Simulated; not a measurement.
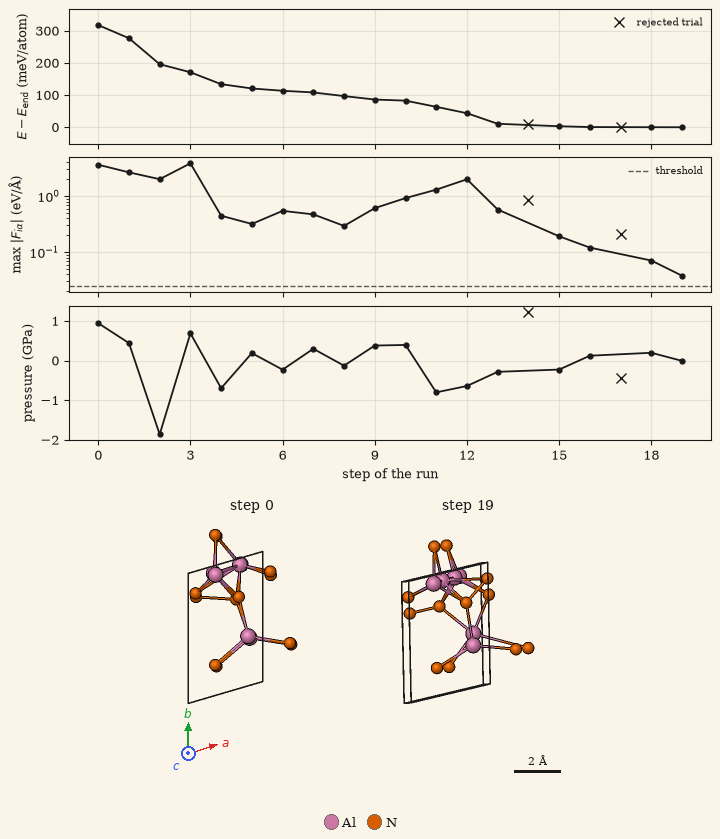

First and last geometry of a relaxation of solid AlN (a generated structure, set up in P1) (coarse preliminary run), with the history of the run. A ball-and-stick model of the cell of the calculation, seen along the c axis.

Theory: DFT PBE, scalar-relativistic, plane waves, PAW. Set-up: plane-wave cutoff 420 eV; k-point mesh 6 × 6 × 2; occupations gaussian; smearing width 0.2 eV; no spin polarisation; cell and atoms relaxed; force threshold 0.025 eV/Å; at most 60 steps.

Did the run converge, and what did it change?

The run was cut off at its time limit before the relaxation converged, so the last structure is only a point on the way. The largest move relative to the cell is that of an Al atom, 1.04 Å roughly along +a. Largest moves by element: Al 1.04 Å, N 0.69 Å. Cell: a 3.453 → 3.616 Å (+4.7 %), b 5.756 → 5.379 Å (−6.6 %), c 9.681 → 9.744 Å (+0.7 %), α 87.4° → 86.9°, β 85.4° → 82.1°, γ 73.5° → 77.6°. Volume −0.3 %. Among the contacts that change: Al–N 2.940 → 1.875 Å, Al–N 1.862 → 2.892 Å, Al–N 2.730 → 1.971 Å, Al–N 2.603 → 1.914 Å. New near contacts form: Al–N (2.94 → 1.88 Å), N–N (1.79 → 1.42 Å). Near contacts open: Al–N (1.86 → 2.89 Å). Among the angles between lasting bonds that change: Al–N–N 59.4° → 123.6°, Al–Al–Al 126.8° → 176.4°, Al–Al–Al 126.4° → 172.3°. The space group stays P1 (No. 1). Over 17 accepted moves (19 points after the start) the energy falls by 318 meV per atom. Largest force component: 3.7 eV/Å at the start, 0.038 eV/Å at the end. Pressure: 0.94 GPa at the start and −0.01 GPa at the end. The line search rejected the trial steps at points 14, 17 of the run, counted from 0. Cost: 9.6 min on 1 thread of Arm Neoverse V1, on a shared host, peak memory 0.48 GiB.
